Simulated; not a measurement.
**Geometry relaxation of Al2InAs3**

System: Al2InAs3 (6 atoms in the cell).
Method: DFT PBE, scalar-relativistic, plane waves, PAW, no spin polarisation.

The structure was made by a generator, so it may or may not be a known phase.

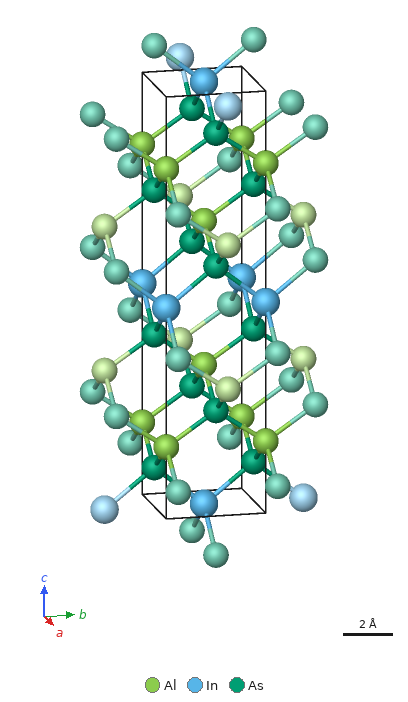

**Figure 1.** The input geometry (ball-and-stick view of the cell 2 times as large as that of the calculation, set on its symmetry axes, seen slightly off an axis; neighbours outside the cell are drawn fainter). An atom can appear more than once, as a periodic image. Near neighbours in the periodic cell (some may lie outside the picture): Al has 4 As at 2.54 to 2.55 Å; In has 4 As at 2.69 Å; As has 2 Al at 2.54 Å and 2 In at 2.69 Å; As has 4 Al at 2.55 Å.

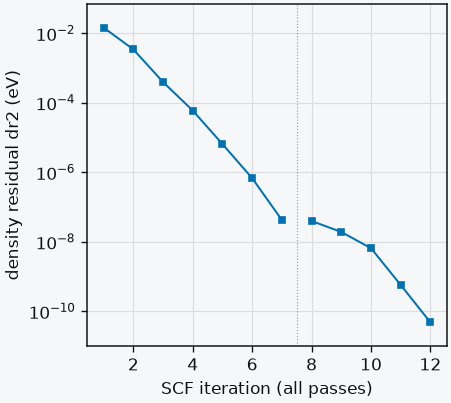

**Figure 2.** Convergence of the self-consistent field: density residual dr2 against the SCF iteration. The dotted lines part the SCF passes of the relaxation: geometry steps, rejected trials and re-solves on a re-selected basis. The passes take 7 and 5 iterations.

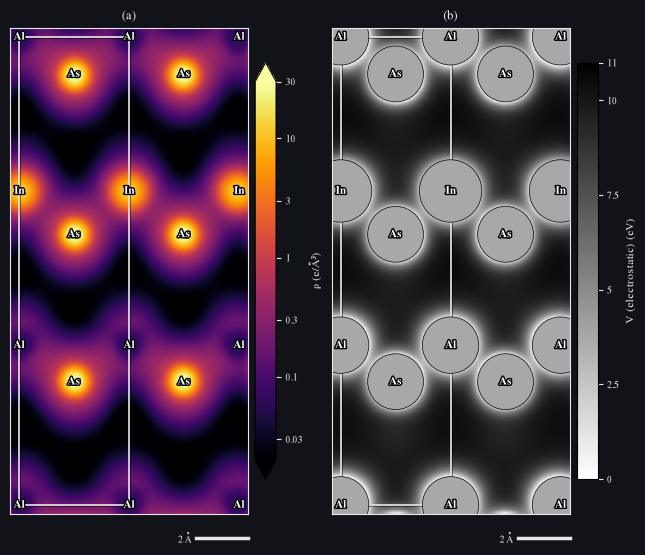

**Figure 3.** (a) valence charge density (pseudo); (b) electrostatic potential energy of an electron on the (010) plane of the conventional cell. Grey discs, where drawn, cover atomic cores. The section cuts through Al, In and As sites. Al–As (2.54 Å): ρ at the midpoint is about 0.42 e/Å³. In–As (2.69 Å): the density is about 0.37 e/Å³ at the midpoint. Away from the nuclei the density in this plane falls to 0.01 e/Å³ at its lowest. Outside the cores the potential energy rises away from the atoms and is highest about 2.5 Å from the nearest atoms; outside the discs it spans about 10 eV, and its zero is arbitrary. The fields are those of the smooth PAW valence density.

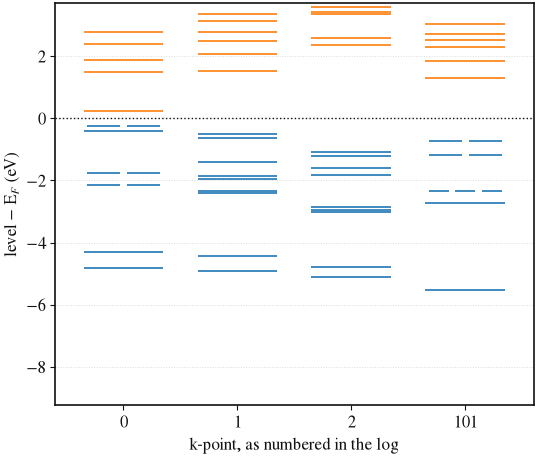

**Figure 4.** Kohn–Sham levels near the Fermi level (dotted) at the few k-points that the log prints; levels within 0.02 eV of each other stand side by side. Among these points the highest filled and lowest empty levels are 0.47 eV apart, which is the gap on the mesh.

These pictures come from the run below.

### The input
```yaml
crystal:
  lattice:
    - [-2.1155314413, 2.1155314413, 9.0059795818]
    - [2.1155314413, -2.1155314413, 9.0059795818]
    - [2.1155314413, 2.1155314413, -9.0059795818]
  atoms:
    - { symbol: Al, position: [0.8293751142, 0.8293751142, 0.0] }
    - { symbol: Al, position: [0.1706248858, 0.1706248858, 0.0] }
    - { symbol: In, position: [0.5, 0.5, 0.0] }
    - { symbol: As, position: [0.4074413004, 0.9074413004, 0.5] }
    - { symbol: As, position: [0.0925586996, 0.5925586996, 0.5] }
    - { symbol: As, position: [0.75, 0.25, 0.5] }
basis:
  ecutwfc: 420
kpoints:
  mp_grid: { grid: [10, 10, 10] }
hamiltonian:
  xc: pbe
scf:
  occupations: { method: gaussian, width: 0.02 }
output:
  forces: true
  stress: true
  eigenvalues: true
  write_density: true
  write_potential: true
  elf: true
  volumetric_format: npy
relax:
  adjacent_minimum: "off"
  f_tol: 0.01
  max_steps: 30
  cell: { stress_tol: 0.1, fix: [volume] }
```

Launched with:
```bash
dft run input.yaml --threads 4 --pin off --max-ram 8192MiB --backend cpu --events-out ev --progress --plain --runs-dir out
```

### Output
```
basis.fft_grid_basis auto: the FFT boxes are laid along the combinations [[1, -1, 0], [0, 1, 0], [1, 0, 1]] of the cell's own vectors, 5.984, 9.490 and 4.231 Å long. The dense box has 40×64×30 points. Along the cell's own vectors, as sized, it would have 64×64×64, 3.41 times as many. Of the 8 symmetry operations that the crystal satisfies within crystal.symmetry.tolerance (time reversal apart; of a slab, those that keep its plane) the dense box along the cell's own vectors carries 8, and the one as laid loses 7 of those. basis.fft_grid_basis: typed keeps the cell's own vectors: state it where this run's energies or levels are differenced outside the engine with another run's, or held beside a run that keeps those vectors. Those combinations have planes normal to reciprocal vector 3, as the cell's own vectors have. Each planar average written beside output.write_density, output.write_potential has a row for each plane of the box: 30. The volumetric files lie along those combinations, not along the cell's own vectors: a cube or XSF file states them, and fields.json those of NumPy files.
Engine: dft, aarch64-unknown-linux-gnu
Pseudopotentials: kind: paw
Pseudopotential: Al, paw, valence charge 3, recommended cutoff 420 eV (normal), Al.paw
Pseudopotential: In, paw, valence charge 13, recommended cutoff 420 eV (normal), In.paw
Pseudopotential: As, paw, valence charge 15, recommended cutoff 420 eV (normal), As.paw
Functional definition: PBE
  parameter kappa = 0.804
  parameter beta = 0.06672455060314922
  exchange = pbe_x(kappa = kappa, mu = beta*pi^2/3)
  correlation = pbe_c(beta = beta)
Crystal: 6 atoms, lattice volume = 161.224 Å³
Basis set: ecut = 420 eV, 3115 PW (Γ), FFT grids on a1−a2, a2, a1+a3, exchange–correlation on 80×128×60 points (8 copies of the dense FFT grid, shifted against one another)
Bands: 39, of which v1, the nominal top of the filled ones, is band 32 counted from 1 (31 counted from 0)
Symmetry: 8 space group operations
Space group: I-4m2 (ITA 119), of the structure as read, at distance tolerance 5.4e-5 Å
k-points: 102 of 1000 (time reversal used)
Non-local potential: Al, projectors of the file, l = 0: 2, l = 1: 2, l = 2: 1
Non-local potential: In, projectors of the file, l = 0: 2, l = 1: 2, l = 2: 2, l = 3: 2
Non-local potential: As, projectors of the file, l = 0: 2, l = 1: 2, l = 2: 3, l = 3: 1
PAW form: soft (Blöchl's): semilocal exchange-correlation on the pseudo side does not see the compensation charge
PAW one-centre angular grid: Al, 110 points (default); XC on 64 Gauss nodes
PAW one-centre angular grid: In, 590 points (default); XC on 64 Gauss nodes
PAW one-centre angular grid: As, 590 points (default); XC on 64 Gauss nodes
Initial density: superposition of atomic densities (neutral atoms: chi_scale 0, normalization atom), corrected by the library's trained network
Initial wavefunctions: pseudopotential atomic-orbital guess
Functional: x = pbe(κ = 0.804, μ = 0.2195149727645171), c = pbe(β = 0.06672455060314922)
SCF iter   1: F=—  HF=-21243.521060 eV  |F-HF|=—  |Δ(HF+E_count)|=         —  Δρ=2.11e-3  dr2=1.45e-2  ethr=1.77e-3  ⟨swp⟩=7.4  Hψ=16866  notcnv=0  defer=1
preconditioner: auto → Resta (q_TF=auto, 2.339 Å⁻¹)  ε∞=3.5  [insulator: Δε(μ)=0.457 eV  Ē_g=10.846 eV  σ=0.020 eV  W_gap=1.00  n_scr=42 (ndim 8)  ℏωp=17.1 eV  f_vac=0.049  D(μ)=0.00/eV (n_scr^D=0)  ε∞_Penn≈3.5]
SCF iter   2: F=—  HF=-21243.516408 eV  |F-HF|=—  |Δ(HF+E_count)|=   4.65e-3  Δρ=1.06e-3  dr2=3.41e-3  ethr=2.26e-5  ⟨swp⟩=2.1  Hψ=7077  notcnv=0  defer=177
SCF iter   3: F=—  HF=-21243.515965 eV  |F-HF|=—  |Δ(HF+E_count)|=   4.43e-4  Δρ=3.85e-4  dr2=3.93e-4  ethr=5.33e-6  ⟨swp⟩=2.0  Hψ=6072  notcnv=0  defer=177
SCF iter   4: F=—  HF=-21243.515967 eV  |F-HF|=—  |Δ(HF+E_count)|=   2.02e-6  Δρ=1.44e-4  dr2=5.92e-5  ethr=6.14e-7  ⟨swp⟩=2.0  Hψ=6851  notcnv=0  defer=177
SCF iter   5: F=—  HF=-21243.516074 eV  |F-HF|=—  |Δ(HF+E_count)|=   1.08e-4  Δρ=5.10e-5  dr2=6.43e-6  ethr=9.25e-8  ⟨swp⟩=2.0  Hψ=7065  notcnv=0  defer=177
SCF iter   6: F=—  HF=-21243.516082 eV  |F-HF|=—  |Δ(HF+E_count)|=   7.85e-6  Δρ=2.03e-5  dr2=6.71e-7  ethr=1.01e-8  ⟨swp⟩=2.0  Hψ=7065  notcnv=0  defer=177
SCF iter   7: F=-21243.516083 eV  HF=-21243.516083 eV  |F-HF|=8.86e-8  |Δ(HF+E_count)|=   1.28e-6  Δρ=5.14e-6  dr2=4.19e-8  ethr=1.56e-10  ⟨swp⟩=13.7  Hψ=29363  notcnv=0
SCF 1 converged in 7 iterations: F = -21243.516083 eV  dr2 = 4.19e-8
  Residual-converged pass: ⟨swp⟩=1.0  Hψ=4390  notcnv=0  max |occ|·‖R‖ = 7.1e-9 eV (tolerance 1.0e-8 eV)  dr2=4.19e-8  dr2_onsite=4.50e-8  max |Δocc| = 1.3e-72
  greatest PAW one-centre occupation: 0.999 electrons in one spin orbital (limit 2), on the As atom at site 4 (counted from 0), in its partial waves of l = 2
relax step   1: F+E_penalty+E_count = -21243.51608329 eV  Δ(F+E_penalty+E_count) = +0.000e0 eV  max|allowed force component| = 4.497e-3 eV/Å  Δτ_max = 0.0000 Å  P = -3.091 GPa  Ω = 161.224 Å³  fix = [volume]  reactions: volume -3.091 GPa  (7 SCF iters, dr2 threshold 1.00e-7 eV, accepted)
Initial density: handed on by an earlier stage of this run
Initial wavefunctions: pseudopotential atomic-orbital guess (no wavefunctions were taken with the density)
iter 1 solved again at ethr=2.39e-7 eV; its pass at ethr=3.10e-3 eV (dr2=1.53e-4 eV) is discarded
SCF iter   1: F=—  HF=-21243.516018 eV  |F-HF|=—  |Δ(HF+E_count)|=         —  Δρ=4.83e-6  dr2=3.94e-8  ethr=2.39e-7  ⟨swp⟩=3.0  Hψ=25814  notcnv=0
eigensolver tolerance schedule: the retry pair's looser diagonalisation over-reported the residual by 3879.45 of it (diagonalisation noise at 0.43 of the residual, at the tolerance the schedule requests for it); recorded, not acted on — ethr = c·dr2/N_el stays at c = 1.0e-1
preconditioner: auto → Resta (q_TF=auto, 2.339 Å⁻¹)  ε∞=3.5  [insulator: Δε(μ)=0.470 eV  Ē_g=10.848 eV  σ=0.020 eV  W_gap=1.00  n_scr=42 (ndim 8)  ℏωp=17.1 eV  f_vac=0.041  D(μ)=0.00/eV (n_scr^D=0)  ε∞_Penn≈3.5]
SCF iter   2: F=—  HF=-21243.516083 eV  |F-HF|=—  |Δ(HF+E_count)|=   6.58e-5  Δρ=3.33e-6  dr2=1.90e-8  ethr=6.16e-11  ⟨swp⟩=3.0  Hψ=7994  notcnv=0
SCF iter   3: F=—  HF=-21243.516083 eV  |F-HF|=—  |Δ(HF+E_count)|=   4.27e-8  Δρ=1.90e-6  dr2=6.49e-9  ethr=2.96e-11  ⟨swp⟩=2.0  Hψ=5154  notcnv=0
SCF iter   4: F=—  HF=-21243.516083 eV  |F-HF|=—  |Δ(HF+E_count)|=   2.87e-8  Δρ=4.51e-7  dr2=5.67e-10  ethr=1.01e-11  ⟨swp⟩=2.0  Hψ=5202  notcnv=0
SCF iter   5: F=-21243.516083 eV  HF=-21243.516083 eV  |F-HF|=3.64e-12  |Δ(HF+E_count)|=   1.57e-9  Δρ=1.34e-7  dr2=4.75e-11  ethr=1.00e-12  ⟨swp⟩=6.4  Hψ=18795  notcnv=0
SCF 2 converged in 5 iterations: F = -21243.516083 eV  dr2 = 4.75e-11
relax step   2: F+E_penalty+E_count = -21243.51608334 eV  Δ(F+E_penalty+E_count) = -4.628e-8 eV  max|allowed force component| = 4.475e-3 eV/Å  Δτ_max = 0.0000 Å  P = -3.091 GPa  Ω = 161.224 Å³  fix = [volume]  reactions: volume -3.091 GPa  stress off target by 8.13e-3 GPa on what of the cell is left free  SCF on the basis re-selected at this cell (its energy is not comparable with the rows above)  (5 SCF iters)
basis re-selected at this cell: Δ(F+E_penalty+E_count) = -4.628e-8 eV, ΔP = +0.000 GPa vs the last step (what re-selecting the basis moved, of the pressure what is left beyond the Pulay correction that the steps carried, after the strain that the cell walked since its last selection, with what the two solves' SCF thresholds leave and, on support functions, any second-order correction that the steps lacked; it is no measure of the basis error at this ecutwfc). This SCF's stress stands 8.13e-3 GPa from its target on what of the cell is left free (relax.cell.stress_tol is 1.00e-1 GPa) and its largest allowed force component is 4.47e-3 eV/Å (relax.f_tol is 1.00e-2 eV/Å): within both
SCF converged after 5 iterations
Free energy (F): -21243.516083 eV
Harris-Foulkes:  -21243.516083 eV  (|F-HF|=3.64e-12)
Internal energy: -21243.516083 eV  (E = F + TS)
E sigma→0 (E₀):  -21243.516083 eV
Fermi energy:    6.102293 eV
--- Per-component energies (eV) ---
  E_band       = -911.901417
  E_kinetic    = 592.221334
  E_local      = -7988.066914  (includes V_loc(G=0)·N_el)
  E_nonlocal   = -1623.901979
  E_hartree    = 4057.707231
  E_xc         = -528.934070
  E_vxc        = -390.448100  (∫ρ·V_xc dr)
  E_paw        = -10596.534046  (= ΣΔE_a)
  E_vpaw       = 382.879461  (= ΣTr[D̂ρ^β])
  E_aug_tail   = 0.000045  (compensation charges beyond the density's cutoff)
  E_ewald      = -5156.007683
  E_smearing   = -0.000000  (= −TS)
  E_closure    = 0.000000  (closes the sum)
  Σ components = -21243.516083   (vs F -21243.516083, Δ=0.00e0)
--- Forces (eV/Å), atoms counted from 1 ---
  atom   1  Al    -0.00000000     0.00000000    -0.00316534
  atom   2  Al    -0.00000000     0.00000000     0.00316534
  atom   3  In    -0.00000000    -0.00000000     0.00000000
  atom   4  As     0.00000000    -0.00000000     0.00447452
  atom   5  As     0.00000000    -0.00000000    -0.00447452
  atom   6  As     0.00000000     0.00000000     0.00000000
  max |Σ_I F_I| component: 1.73e-17 eV/Å
--- Stress (GPa, compression-positive) ---
       -3.094688       0.000000       0.000000
        0.000000      -3.094688       0.000000
        0.000000       0.000000      -3.082499
  P = ⅓ Tr σ = -3.0906 GPa (-30.906 kbar)
--- Band table (eV; the first three rows and the last of 102) ---
  k-point 0: bands = ["-28.7823", "-28.7823", "-28.7790", "-28.7789", "-28.7676", "-28.7676", "-28.7639", "-28.7638", "-28.7623", "-28.7623", "-28.7319", "-28.7272", "-28.7272", "-28.7243", "-28.7202", "-8.2742", "-8.1580", "-8.1580", "-8.1049", "-8.1039", "-5.5053", "-4.4240", "-4.3963", "1.2843", "1.7966", "3.9426", "3.9426", "4.3494", "4.3494", "5.6980", "5.8671", "5.8671", "6.3369", "7.6054", "7.9646", "8.4861", "8.8844", "9.8573", "9.8573"]
  k-point 1: bands = ["-28.7823", "-28.7823", "-28.7789", "-28.7788", "-28.7676", "-28.7676", "-28.7639", "-28.7638", "-28.7622", "-28.7622", "-28.7318", "-28.7272", "-28.7272", "-28.7243", "-28.7202", "-8.2672", "-8.1669", "-8.1606", "-8.1067", "-8.1025", "-5.3908", "-4.3585", "-4.3443", "1.1852", "1.6575", "3.7101", "3.7520", "4.1641", "4.2304", "4.7055", "5.4558", "5.5863", "7.6088", "8.1874", "8.5782", "8.8920", "9.2339", "9.4477", "10.3040"]
  k-point 2: bands = ["-28.7824", "-28.7823", "-28.7787", "-28.7787", "-28.7677", "-28.7676", "-28.7640", "-28.7639", "-28.7621", "-28.7620", "-28.7316", "-28.7272", "-28.7272", "-28.7244", "-28.7201", "-8.2517", "-8.1890", "-8.1633", "-8.1142", "-8.0964", "-5.0656", "-4.2107", "-4.1880", "0.9901", "1.3305", "3.0716", "3.1539", "3.2609", "4.2724", "4.5057", "4.8848", "5.0199", "8.4699", "8.7010", "9.4639", "9.5234", "9.6920", "10.0630", "10.4477"]
  k-point 101: bands = ["-28.7823", "-28.7823", "-28.7790", "-28.7789", "-28.7676", "-28.7676", "-28.7639", "-28.7638", "-28.7623", "-28.7623", "-28.7319", "-28.7272", "-28.7272", "-28.7243", "-28.7202", "-8.2745", "-8.1580", "-8.1580", "-8.1047", "-8.1039", "-5.2473", "-5.1358", "-3.8679", "0.5666", "3.3769", "3.7531", "3.7531", "3.7628", "4.9092", "4.9092", "5.3668", "5.3668", "7.3975", "7.9418", "8.3923", "8.6245", "8.8232", "9.1253", "10.9396"]
--- Relaxed structure (1 steps of the walk, 1 accepted, 1 SCFs on fresh bases) ---
  F+E_penalty+E_count = -21243.51608334 eV   max|allowed force component| = 4.475e-3 eV/Å   (the final SCF, on the basis selected at the relaxed cell)
  cell:  # Å, volume = 161.2241 Å³
    - [-2.1155314413, 2.1155314413, 9.0059795818]
    - [2.1155314413, -2.1155314413, 9.0059795818]
    - [2.1155314413, 2.1155314413, -9.0059795818]
  atoms:
    - { symbol: Al, position: [0.8293751142, 0.8293751142, 0.0] }
    - { symbol: Al, position: [0.1706248858, 0.1706248858, 0.0] }
    - { symbol: In, position: [0.5, 0.5, 0.0] }
    - { symbol: As, position: [0.40744130039999993, 0.9074413003999999, 0.49999999999999994] }
    - { symbol: As, position: [0.09255869960000006, 0.5925586996, 0.5] }
    - { symbol: As, position: [0.75, 0.25, 0.5] }
```

### Trajectory as extended XYZ (Å, eV, eV/Å), 2 frames, from step=1 to step=2
```
6
Lattice="-2.1155 2.1155 9.0060 2.1155 -2.1155 9.0060 2.1155 2.1155 -9.0060" Properties=species:S:1:pos:R:3:forces:R:3 step=1 energy=-21243.51608 pressure_GPa=-3.09
Al    0.0000    0.0000   14.9387    0.0000   0.0000  -0.0031
Al    0.0000    0.0000    3.0733    0.0000   0.0000   0.0031
In    0.0000    0.0000    9.0060    0.0000   0.0000   0.0000
As    2.1155    0.0000    7.3388    0.0000   0.0000   0.0045
As    2.1155    0.0000    1.6672    0.0000   0.0000  -0.0045
As    0.0000    2.1155    4.5030    0.0000   0.0000   0.0000
6
Lattice="-2.1155 2.1155 9.0060 2.1155 -2.1155 9.0060 2.1155 2.1155 -9.0060" Properties=species:S:1:pos:R:3:forces:R:3 step=2 energy=-21243.51608 pressure_GPa=-3.09
Al    0.0000    0.0000   14.9387    0.0000   0.0000  -0.0032
Al    0.0000    0.0000    3.0733    0.0000   0.0000   0.0032
In    0.0000    0.0000    9.0060    0.0000   0.0000   0.0000
As    2.1155    0.0000    7.3388    0.0000   0.0000   0.0045
As    2.1155    0.0000    1.6672    0.0000   0.0000  -0.0045
As    0.0000    2.1155    4.5030    0.0000   0.0000   0.0000
```

### Results in brief

```tsv
quantity	value
outcome	converged
space group (tolerance 0.01 Å)	I-4m2 (119)
electrons treated	64
free energy	−21243.5161 eV
Fermi energy	6.102 eV
gap on the k-point mesh	0.47 eV
pressure	−3.09 GPa
final volume	161.22 Å³
largest force (length of the vector) at the end	0.004 eV/Å
final cell	a = 9.490 Å, b = 9.490 Å, c = 9.490 Å, α = 154.24°, β = 154.24°, γ = 36.75°
hardware	4 threads of Arm Neoverse V2, 24 GiB of memory available, shared host
wall time	40 s (CPU time 2.7 min)
peak memory	0.81 GiB
```
